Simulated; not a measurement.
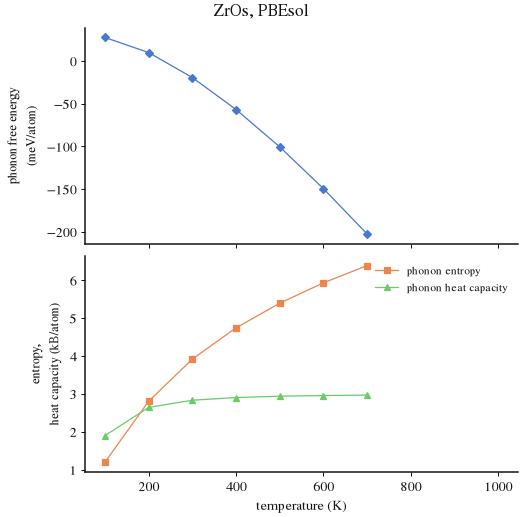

The plot gives the computed phonon free energy, phonon entropy and phonon heat capacity against temperature for ZrOs, space group Pm-3m (No. 221) (cell built by us, not taken from a database).

Structure:
```cif
data_structure
_symmetry_space_group_name_H-M 'P 1'
_symmetry_Int_Tables_number 1
_cell_length_a 3.2461
_cell_length_b 3.2461
_cell_length_c 3.2461
_cell_angle_alpha 90.000
_cell_angle_beta 90.000
_cell_angle_gamma 90.000
_cell_volume 34.21
loop_
_atom_site_label
_atom_site_type_symbol
_atom_site_fract_x
_atom_site_fract_y
_atom_site_fract_z
_atom_site_occupancy
Zr1 Zr 0.00000 0.00000 0.00000 1
Os1 Os 0.50000 0.50000 0.50000 1
```

Method: plane-wave density functional theory, PAW datasets, Gaussian smearing 0.15 eV: harmonic lattice thermodynamics at fixed volume from displacements in the supercell given; kB is Boltzmann's constant. Level: PBEsol, no spin polarisation.

```
            setting      value
            PAW set     soft_2
        wave cutoff     420 eV
k mesh of unit cell   12×12×12
          supercell  (3, 3, 3)
```

The points at temperature 800 K, 900 K and 1000 K are left out of the plot. What values does the calculation give there?

| temperature (K) | phonon free energy (meV/atom) | phonon entropy (kB/atom) | phonon heat capacity (kB/atom) |
| --- | --- | --- | --- |
| 800 | −259 | 6.787 | 2.975 |
| 900 | −319 | 7.138 | 2.980 |
| 1000 | −382 | 7.452 | 2.984 |

Limits of the calculation: a metal or a gap under 0.1 eV, low and unstable modes depend on mesh and smearing.

Cost: the PBEsol phonon run behind this needed 3.3 min of wall time on 4 threads of AMD EPYC 9R45 (Zen 5), with a peak memory of 5.9 GiB. Command: `dft run input.yaml --threads 4 --pin off --max-ram 8192MiB --backend cpu --events-out ev --progress --plain --runs-dir out`. The host was shared, so the time is rough. The program was a development build.
